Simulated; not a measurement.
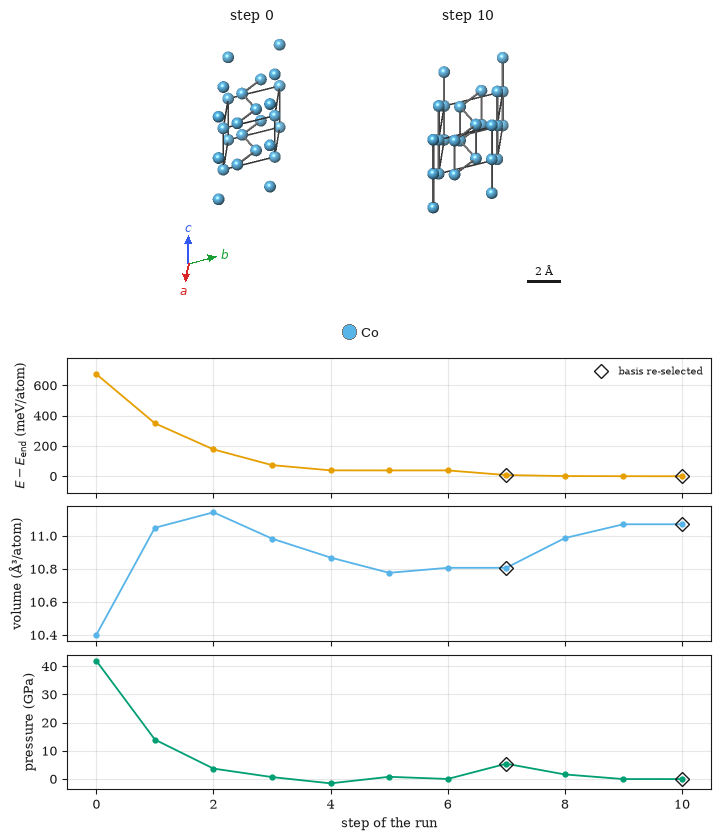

First and last geometry of a relaxation of solid Co (built on the Hg_191 type) (coarse preliminary run), with the history of the run. Style: ball-and-stick. Shown: the cell of the calculation, repeated 2 × 1 × 2 with one cell outlined, from a free direction.

Case: Hg type (P6/mmm, No. 191).

The calculation used DFT PBE, scalar-relativistic, plane waves, PAW. (plane-wave cutoff 420 eV; k-point mesh 6 × 6 × 6; occupations gaussian; smearing width 0.1 eV; collinear spin; cell and atoms relaxed; force threshold 0.04 eV/Å; at most 70 steps)

### Read the history and describe the run.

It converged. After 8 accepted moves (10 points after the start) the energy has fallen by 675 meV per atom. All forces vanish by symmetry, so only the cell relaxes. Pressure: 41.97 GPa at the start and −0.03 GPa at the end. At 2 points the geometry stayed and the basis and grid were re-selected for the new cell (energy shift of 30.7 meV per atom at most each time). The atoms keep their places relative to the cell (all moves are under 0.005 Å). The volume changes by +6.4 %, with a = b 3.483 → 3.966 Å (+13.9 %), c 2.969 → 2.438 Å (−17.9 %). Near-neighbour distances that change, for instance: Co–Co 2.969 → 2.438 Å, Co–Co 2.011 → 2.290 Å, Co–Co 2.500 → 2.594 Å. The space group stays P6/mmm (No. 191).

```csv
step,"E − E(0), meV/atom","pressure, GPa","volume, Å³/atom",note
0,0.00,41.97,10.401,
1,-325.14,13.99,11.049,
2,-497.65,3.70,11.143,
3,-601.60,0.68,10.984,
4,-636.24,-1.54,10.869,
5,-636.59,0.78,10.777,
6,-636.62,0.01,10.807,
7,-667.28,5.41,10.807,"same geometry, new basis"
8,-673.97,1.61,10.987,
9,-674.71,-0.03,11.070,
10,-675.10,-0.03,11.070,"same geometry, new basis"
```

Run time: the PBE cell relaxation behind this (3 atoms in its input) needed 55 s of wall time on one thread (processor not recorded). The program was a development build.
